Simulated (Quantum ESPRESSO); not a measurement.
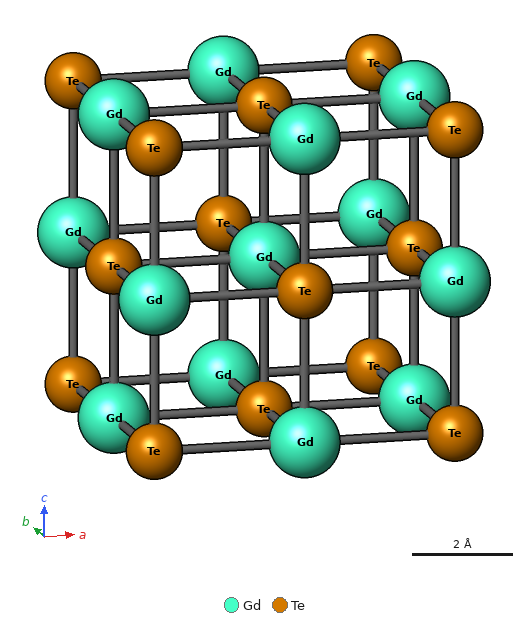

Fig. 1: The structure (ball-and-stick view of the cell 4 times as large as that of the calculation, set on its symmetry axes, seen slightly off an axis).

## Run report: GdTe, single-point calculation (part 1 of 3)

- system: GdTe (2 atoms in the cell)
- method: Kohn-Sham DFT of a periodic cell, PBEsol, DFT+U, SSSP 1.3 efficiency PBE, spin-polarised (Quantum ESPRESSO 7.5)

The structure was built on a prototype by a generator; it need not be a known phase.

**Log**
```
This program is part of the open-source Quantum ESPRESSO suite
     for quantum simulation of materials; please cite
         "P. Giannozzi et al., J. Phys.:Condens. Matter 21 395502 (2009);
         "P. Giannozzi et al., J. Phys.:Condens. Matter 29 465901 (2017);
         "P. Giannozzi et al., J. Chem. Phys. 152 154105 (2020);
          URL
     in publications or presentations arising from this work. More details at

     file Gd.paw.z_18.atompaw.wentzcovitch.v1.2.upf: wavefunction(s)  6S 0P 5D 0D 4F 0F renormalized

     IMPORTANT: XC functional enforced from input :
     Exchange-correlation= PBESOL
                           (   1   4  10   8   0   0   0)
     Any further DFT definition will be discarded
     Please, verify this is what you really want

     G-vector sticks info
     --------------------
     sticks:   dense  smooth     PW     G-vecs:    dense   smooth      PW
     Sum        1915     955    283                55009    19795    3119

     Using Slab Decomposition

     bravais-lattice index     =            0
     lattice parameter (alat)  =       8.3611  a.u.
     unit-cell volume          =     413.3042 (a.u.)^3
     number of atoms/cell      =            2
     number of atomic types    =            2
     number of electrons       =        24.10
     number of Kohn-Sham states=           22
     kinetic-energy cutoff     =      50.0000  Ry
     charge density cutoff     =     396.0000  Ry
     scf convergence threshold =      8.0E-08
     mixing beta               =       0.3000
     number of iterations used =           12  plain     mixing
     Exchange-correlation= PBESOL
                           (   1   4  10   8   0   0   0)
     Hubbard projectors: ortho-atomic
     Hubbard parameters of DFT+U (Dudarev formulation) in eV:
     U(Gd-4f) =  4.0000

     Internal variables: lda_plus_u =T, lda_plus_u_kind = 0

     Internal variables: orbital_resolved =F, hub_pot_fix =F, apply_U = F

     celldm(1)=   8.361065  celldm(2)=   0.000000  celldm(3)=   0.000000
     celldm(4)=   0.000000  celldm(5)=   0.000000  celldm(6)=   0.000000

     crystal axes: (cart. coord. in units of alat)
               a(1) = (   0.000000   0.707107   0.707107 )
               a(2) = (   0.707107   0.000000   0.707107 )
               a(3) = (   0.707107   0.707107   0.000000 )

     reciprocal axes: (cart. coord. in units 2 pi/alat)
               b(1) = ( -0.707107  0.707107  0.707107 )
               b(2) = (  0.707107 -0.707107  0.707107 )
               b(3) = (  0.707107  0.707107 -0.707107 )

     PseudoPot. # 1 for Gd read from file:
     Gd.paw.z_18.atompaw.wentzcovitch.v1.2.upf
     Pseudo is Projector augmented-wave + core cor, Zval = 18.0
     Generated using ATOMPAW code
     Shape of augmentation charge: BESSEL
     Using radial grid of 1110 points,  8 beta functions with:
                l(1) =   0
                l(2) =   0
                l(3) =   1
                l(4) =   1
                l(5) =   2
                l(6) =   2
                l(7) =   3
                l(8) =   3
     Q(r) pseudized with 0 coefficients

     PseudoPot. # 2 for Te read from file:
     Te_pbe_v1.uspp.F.UPF
     Pseudo is Ultrasoft + core correction, Zval =  6.0
     Generated by new atomic code, or converted to UPF format
     Using radial grid of  891 points,  5 beta functions with:
                l(1) =   0
                l(2) =   0
                l(3) =   1
                l(4) =   1
                l(5) =   2
     Q(r) pseudized with  6 coefficients,  rinner =    1.800   1.800   1.800
                                                       1.800   1.800

     atomic species   valence    mass     pseudopotential
     Gd               18.00   157.25000     Gd( 1.00)
     Te                6.00   127.60000     Te( 1.00)

     Starting magnetic structure
     atomic species   magnetization
     Gd              0.389
     Te              0.000

     No symmetry found

   Cartesian axes

     site n.     atom                  positions (alat units)
         1        Gd     tau(   1) = (   0.7071068   0.7071068   0.7071068  )
         2        Te     tau(   2) = (   0.0000000   0.0000000   0.0000000  )

     number of k points=    14  Gaussian smearing, width (Ry)=  0.0037
                       cart. coord. in units 2pi/alat
        k(    1) = (   0.0000000   0.0000000   0.0000000), wk =   0.0370370
        k(    2) = (   0.2357023   0.2357023  -0.2357023), wk =   0.0740741
        k(    3) = (   0.2357023  -0.2357023   0.2357023), wk =   0.0740741
        k(    4) = (   0.4714045   0.0000000  -0.0000000), wk =   0.0740741
        k(    5) = (  -0.0000000  -0.4714045   0.4714045), wk =   0.0740741
        k(    6) = (  -0.2357023   0.2357023   0.2357023), wk =   0.0740741
        k(    7) = (   0.0000000   0.4714045  -0.0000000), wk =   0.0740741
        k(    8) = (  -0.4714045  -0.0000000   0.4714045), wk =   0.0740741
        k(    9) = (   0.0000000   0.0000000   0.4714045), wk =   0.0740741
        k(   10) = (   0.2357023   0.2357023   0.2357023), wk =   0.0740741
        k(   11) = (  -0.2357023  -0.2357023   0.7071068), wk =   0.0740741
        k(   12) = (  -0.4714045   0.4714045  -0.0000000), wk =   0.0740741
        k(   13) = (  -0.2357023   0.7071068  -0.2357023), wk =   0.0740741
        k(   14) = (  -0.7071068   0.2357023   0.2357023), wk =   0.0740741

     Dense  grid:    55009 G-vectors     FFT dimensions: (  54,  54,  54)

     Smooth grid:    19795 G-vectors     FFT dimensions: (  40,  40,  40)

     Generating pointlists ...
     new r_m :   0.2917 (alat units)  2.4388 (a.u.) for type    1
     new r_m :   0.2917 (alat units)  2.4388 (a.u.) for type    2

     The initial density is read from file :
     ./tmp/pwscf.save/charge-density

     Number of Hubbard iterations with fixed ns =  8

     STARTING HUBBARD OCCUPATIONS:

     =================== HUBBARD OCCUPATIONS ===================
     ------------------------ ATOM    1 ------------------------
     Tr[ns(  1)] (up, down, total) =   7.00000  0.00000  7.00000
     Atomic magnetic moment for atom   1 =   7.00000
     SPIN  1
     eigenvalues:
       1.000  1.000  1.000  1.000  1.000  1.000  1.000
     eigenvectors (columns):
       1.000  0.000  0.000  0.000  0.000  0.000  0.000
       0.000  1.000  0.000  0.000  0.000  0.000  0.000
       0.000  0.000  1.000  0.000  0.000  0.000  0.000
       0.000  0.000  0.000  1.000  0.000  0.000  0.000
       0.000  0.000  0.000  0.000  1.000  0.000  0.000
       0.000  0.000  0.000  0.000  0.000  1.000  0.000
       0.000  0.000  0.000  0.000  0.000  0.000  1.000
     occupation matrix ns (before diag.):
       1.000  0.000  0.000  0.000  0.000  0.000  0.000
       0.000  1.000  0.000  0.000  0.000  0.000  0.000
       0.000  0.000  1.000  0.000  0.000  0.000  0.000
       0.000  0.000  0.000  1.000  0.000  0.000  0.000
       0.000  0.000  0.000  0.000  1.000  0.000  0.000
       0.000  0.000  0.000  0.000  0.000  1.000  0.000
       0.000  0.000  0.000  0.000  0.000  0.000  1.000
     SPIN  2
     eigenvalues:
       0.000  0.000  0.000  0.000  0.000  0.000  0.000
     eigenvectors (columns):
       1.000  0.000  0.000  0.000  0.000  0.000  0.000
       0.000  1.000  0.000  0.000  0.000  0.000  0.000
       0.000  0.000  1.000  0.000  0.000  0.000  0.000
       0.000  0.000  0.000  1.000  0.000  0.000  0.000
       0.000  0.000  0.000  0.000  1.000  0.000  0.000
       0.000  0.000  0.000  0.000  0.000  1.000  0.000
       0.000  0.000  0.000  0.000  0.000  0.000  1.000
     occupation matrix ns (before diag.):
       0.000  0.000  0.000  0.000  0.000  0.000  0.000
       0.000  0.000  0.000  0.000  0.000  0.000  0.000
       0.000  0.000  0.000  0.000  0.000  0.000  0.000
       0.000  0.000  0.000  0.000  0.000  0.000  0.000
       0.000  0.000  0.000  0.000  0.000  0.000  0.000
       0.000  0.000  0.000  0.000  0.000  0.000  0.000
       0.000  0.000  0.000  0.000  0.000  0.000  0.000

     Number of occupied Hubbard levels =    7.0000

     Atomic wfc used for Hubbard projectors are orthogonalized

     Starting wfcs are   36 randomized atomic wfcs

     Self-consistent Calculation

     iteration #  1     ecut=    50.00 Ry     beta= 0.30
     Davidson diagonalization with overlap
     c_bands:  1 eigenvalues not converged
     c_bands:  1 eigenvalues not converged
     c_bands:  1 eigenvalues not converged
     c_bands:  1 eigenvalues not converged
     c_bands:  1 eigenvalues not converged
     c_bands:  1 eigenvalues not converged
     c_bands:  1 eigenvalues not converged
     c_bands:  1 eigenvalues not converged
     c_bands:  1 eigenvalues not converged
     c_bands:  1 eigenvalues not converged
     ethr =  1.00E-05,  avg # of iterations = 16.2

     =================== HUBBARD OCCUPATIONS ===================
     ------------------------ ATOM    1 ------------------------
     Tr[ns(  1)] (up, down, total) =   6.91387  0.60145  7.51532
     Atomic magnetic moment for atom   1 =   6.31242
     SPIN  1
     eigenvalues:
       0.976  0.976  0.976  0.996  0.996  0.996  0.998
     eigenvectors (columns):
       0.000 -0.001  0.001  0.995  0.095 -0.038 -0.005
      -0.659  0.132  0.417 -0.033  0.100 -0.603 -0.003
       0.416  0.427  0.521 -0.053  0.600  0.102  0.001
       0.175 -0.825  0.537 -0.001 -0.000 -0.000  0.000
       0.000  0.000 -0.000  0.005 -0.001 -0.005  1.000
      -0.510  0.102  0.323  0.042 -0.129  0.779  0.003
      -0.321 -0.330 -0.402 -0.069  0.777  0.133  0.001
     occupation matrix ns (before diag.):
       0.996 -0.000 -0.000 -0.000 -0.000 -0.000  0.000
      -0.000  0.984  0.000  0.000 -0.000 -0.010 -0.000
      -0.000  0.000  0.984  0.000  0.000  0.000  0.010
      -0.000  0.000  0.000  0.976  0.000  0.000 -0.000
      -0.000 -0.000  0.000  0.000  0.998  0.000  0.000
      -0.000 -0.010  0.000  0.000  0.000  0.989 -0.000
       0.000 -0.000  0.010 -0.000  0.000 -0.000  0.989
     SPIN  2
     eigenvalues:
       0.037  0.046  0.056  0.058  0.095  0.154  0.157
     eigenvectors (columns):
       0.127  0.211  0.070  0.753 -0.291  0.446  0.290
       0.343 -0.365  0.285 -0.087 -0.723 -0.058 -0.366
      -0.041 -0.014  0.064 -0.038 -0.305 -0.602  0.733
      -0.033 -0.106 -0.083 -0.581 -0.193  0.650  0.427
      -0.658 -0.695 -0.101  0.262 -0.040  0.060  0.004
      -0.517  0.528 -0.350 -0.095 -0.507 -0.056 -0.250
      -0.404  0.223  0.878 -0.091  0.055  0.073 -0.016
     occupation matrix ns (before diag.):
       0.087 -0.005 -0.001  0.043  0.007 -0.004  0.002
      -0.005  0.087 -0.015 -0.014  0.002  0.029  0.002
      -0.001 -0.015  0.149 -0.004 -0.003 -0.009 -0.006
       0.043 -0.014 -0.004  0.118  0.003 -0.010  0.004
       0.007  0.002 -0.003  0.003  0.043 -0.003 -0.003
      -0.004  0.029 -0.009 -0.010 -0.003  0.065 -0.006
       0.002  0.002 -0.006  0.004 -0.003 -0.006  0.053

     Number of occupied Hubbard levels =    7.5153

     RESET ns to initial values (iter <= mixing_fixed_ns)

     total energy              =    -702.70796465 Ry
     estimated scf accuracy    <       0.26366936 Ry

     total magnetization       =     6.57 Bohr mag/cell
     absolute magnetization    =     6.74 Bohr mag/cell

     iteration #  2     ecut=    50.00 Ry     beta= 0.30
     Davidson diagonalization with overlap
     ethr =  1.09E-03,  avg # of iterations =  2.1

     RESET ns to initial values (iter <= mixing_fixed_ns)

     total energy              =    -702.85560751 Ry
     estimated scf accuracy    <       0.05989998 Ry

     total magnetization       =     7.60 Bohr mag/cell
     absolute magnetization    =     7.67 Bohr mag/cell

     iteration #  3     ecut=    50.00 Ry     beta= 0.30
     Davidson diagonalization with overlap
     ethr =  2.49E-04,  avg # of iterations =  1.3

     RESET ns to initial values (iter <= mixing_fixed_ns)

     total energy              =    -702.85352952 Ry
     estimated scf accuracy    <       0.01880945 Ry

     total magnetization       =     7.61 Bohr mag/cell
     absolute magnetization    =     7.67 Bohr mag/cell

     iteration #  4     ecut=    50.00 Ry     beta= 0.30
     Davidson diagonalization with overlap
     ethr =  7.80E-05,  avg # of iterations =  1.1

     RESET ns to initial values (iter <= mixing_fixed_ns)

     total energy              =    -702.85750170 Ry
     estimated scf accuracy    <       0.00800403 Ry

     total magnetization       =     7.61 Bohr mag/cell
     absolute magnetization    =     7.68 Bohr mag/cell

     iteration #  5     ecut=    50.00 Ry     beta= 0.30
     Davidson diagonalization with overlap
     ethr =  3.32E-05,  avg # of iterations =  1.2

     RESET ns to initial values (iter <= mixing_fixed_ns)

     total energy              =    -702.84897837 Ry
     estimated scf accuracy    <       0.01282427 Ry

     total magnetization       =     7.61 Bohr mag/cell
     absolute magnetization    =     7.68 Bohr mag/cell

     iteration #  6     ecut=    50.00 Ry     beta= 0.30
     Davidson diagonalization with overlap
     ethr =  3.32E-05,  avg # of iterations =  2.5

     RESET ns to initial values (iter <= mixing_fixed_ns)

     total energy              =    -702.85234645 Ry
     estimated scf accuracy    <       0.00013555 Ry

     total magnetization       =     7.61 Bohr mag/cell
     absolute magnetization    =     7.68 Bohr mag/cell

     iteration #  7     ecut=    50.00 Ry     beta= 0.30
     Davidson diagonalization with overlap
     ethr =  5.62E-07,  avg # of iterations =  4.6

     RESET ns to initial values (iter <= mixing_fixed_ns)

     total energy              =    -702.85243248 Ry
     estimated scf accuracy    <       0.00003109 Ry

     total magnetization       =     7.61 Bohr mag/cell
     absolute magnetization    =     7.68 Bohr mag/cell

     iteration #  8     ecut=    50.00 Ry     beta= 0.30
     Davidson diagonalization with overlap
     ethr =  1.29E-07,  avg # of iterations =  2.0

     RESET ns to initial values (iter <= mixing_fixed_ns)

     total energy              =    -702.85243925 Ry
     estimated scf accuracy    <       0.00000095 Ry

     total magnetization       =     7.61 Bohr mag/cell
     absolute magnetization    =     7.68 Bohr mag/cell

     iteration #  9     ecut=    50.00 Ry     beta= 0.30
     Davidson diagonalization with overlap
     ethr =  3.92E-09,  avg # of iterations =  3.4

     total energy              =    -702.85243956 Ry
     estimated scf accuracy    <       0.00024100 Ry

     total magnetization       =     7.61 Bohr mag/cell
     absolute magnetization    =     7.68 Bohr mag/cell

     iteration # 10     ecut=    50.00 Ry     beta= 0.30
     Davidson diagonalization with overlap
     ethr =  3.92E-09,  avg # of iterations =  1.0

     total energy              =    -702.85243954 Ry
     estimated scf accuracy    <       0.00024098 Ry

     total magnetization       =     7.61 Bohr mag/cell
     absolute magnetization    =     7.68 Bohr mag/cell

     iteration # 11     ecut=    50.00 Ry     beta= 0.30
     Davidson diagonalization with overlap
     ethr =  3.92E-09,  avg # of iterations =  1.0

     total energy              =    -702.85243968 Ry
     estimated scf accuracy    <       0.00024094 Ry

     total magnetization       =     7.61 Bohr mag/cell
     absolute magnetization    =     7.68 Bohr mag/cell

     iteration # 12     ecut=    50.00 Ry     beta= 0.30
     Davidson diagonalization with overlap
     ethr =  3.92E-09,  avg # of iterations =  1.0

     total energy              =    -702.85243958 Ry
     estimated scf accuracy    <       0.00024091 Ry

     total magnetization       =     7.61 Bohr mag/cell
     absolute magnetization    =     7.68 Bohr mag/cell

     iteration # 13     ecut=    50.00 Ry     beta= 0.30
     Davidson diagonalization with overlap
     ethr =  3.92E-09,  avg # of iterations =  1.0

     total energy              =    -702.85243691 Ry
     estimated scf accuracy    <       0.00024096 Ry

     total magnetization       =     7.61 Bohr mag/cell
     absolute magnetization    =     7.68 Bohr mag/cell

     iteration # 14     ecut=    50.00 Ry     beta= 0.30
     Davidson diagonalization with overlap
     ethr =  3.92E-09,  avg # of iterations =  3.5

     total energy              =    -702.85243959 Ry
     estimated scf accuracy    <       0.00025829 Ry

     total magnetization       =     7.61 Bohr mag/cell
     absolute magnetization    =     7.68 Bohr mag/cell

     iteration # 15     ecut=    50.00 Ry     beta= 0.30
     Davidson diagonalization with overlap
     ethr =  3.92E-09,  avg # of iterations =  2.5

     total energy              =    -702.85244497 Ry
     estimated scf accuracy    <       0.00024605 Ry

     total magnetization       =     7.61 Bohr mag/cell
     absolute magnetization    =     7.68 Bohr mag/cell

     iteration # 16     ecut=    50.00 Ry     beta= 0.30
     Davidson diagonalization with overlap
     ethr =  3.92E-09,  avg # of iterations =  4.2

     total energy              =    -702.85252592 Ry
     estimated scf accuracy    <       0.00025082 Ry

     total magnetization       =     7.61 Bohr mag/cell
     absolute magnetization    =     7.68 Bohr mag/cell

     iteration # 17     ecut=    50.00 Ry     beta= 0.30
     Davidson diagonalization with overlap
     ethr =  3.92E-09,  avg # of iterations =  4.8

     total energy              =    -702.85274775 Ry
     estimated scf accuracy    <       0.00041776 Ry

     total magnetization       =     7.61 Bohr mag/cell
     absolute magnetization    =     7.68 Bohr mag/cell

     iteration # 18     ecut=    50.00 Ry     beta= 0.30
     Davidson diagonalization with overlap
     ethr =  3.92E-09,  avg # of iterations =  5.4

     total energy              =    -702.85295325 Ry
     estimated scf accuracy    <       0.00094112 Ry

     total magnetization       =     7.61 Bohr mag/cell
     absolute magnetization    =     7.68 Bohr mag/cell

     iteration # 19     ecut=    50.00 Ry     beta= 0.30
     Davidson diagonalization with overlap
     ethr =  3.92E-09,  avg # of iterations =  4.8

     total energy              =    -702.85680826 Ry
     estimated scf accuracy    <       0.00129730 Ry

     total magnetization       =     7.61 Bohr mag/cell
     absolute magnetization    =     7.68 Bohr mag/cell

     iteration # 20     ecut=    50.00 Ry     beta= 0.30
     Davidson diagonalization with overlap
     ethr =  3.92E-09,  avg # of iterations =  8.2

     total energy              =    -702.86932376 Ry
     estimated scf accuracy    <       0.21552208 Ry

     total magnetization       =     6.57 Bohr mag/cell
     absolute magnetization    =     6.70 Bohr mag/cell

     iteration # 21     ecut=    50.00 Ry     beta= 0.30
     Davidson diagonalization with overlap
     ethr =  3.92E-09,  avg # of iterations =  4.5

     total energy              =    -702.86616647 Ry
     estimated scf accuracy    <       0.21309908 Ry

     total magnetization       =     6.57 Bohr mag/cell
     absolute magnetization    =     6.70 Bohr mag/cell

     iteration # 22     ecut=    50.00 Ry     beta= 0.30
     Davidson diagonalization with overlap
     ethr =  3.92E-09,  avg # of iterations =  5.7

     total energy              =    -702.81299423 Ry
     estimated scf accuracy    <       0.20044392 Ry

     total magnetization       =     6.57 Bohr mag/cell
     absolute magnetization    =     6.71 Bohr mag/cell

     iteration # 23     ecut=    50.00 Ry     beta= 0.30
     Davidson diagonalization with overlap
     ethr =  3.92E-09,  avg # of iterations = 10.2

     total energy              =    -702.85270091 Ry
     estimated scf accuracy    <       0.00003302 Ry

     total magnetization       =     7.61 Bohr mag/cell
     absolute magnetization    =     7.68 Bohr mag/cell

     iteration # 24     ecut=    50.00 Ry     beta= 0.30
     Davidson diagonalization with overlap
     ethr =  3.92E-09,  avg # of iterations =  5.0
```

Cost: the PBEsol+U single point behind this (2 atoms in its input) needed 3.6 min of wall time on one thread of Intel Xeon Platinum 8488C (Sapphire Rapids). The host was shared with other jobs, which can slow a run.
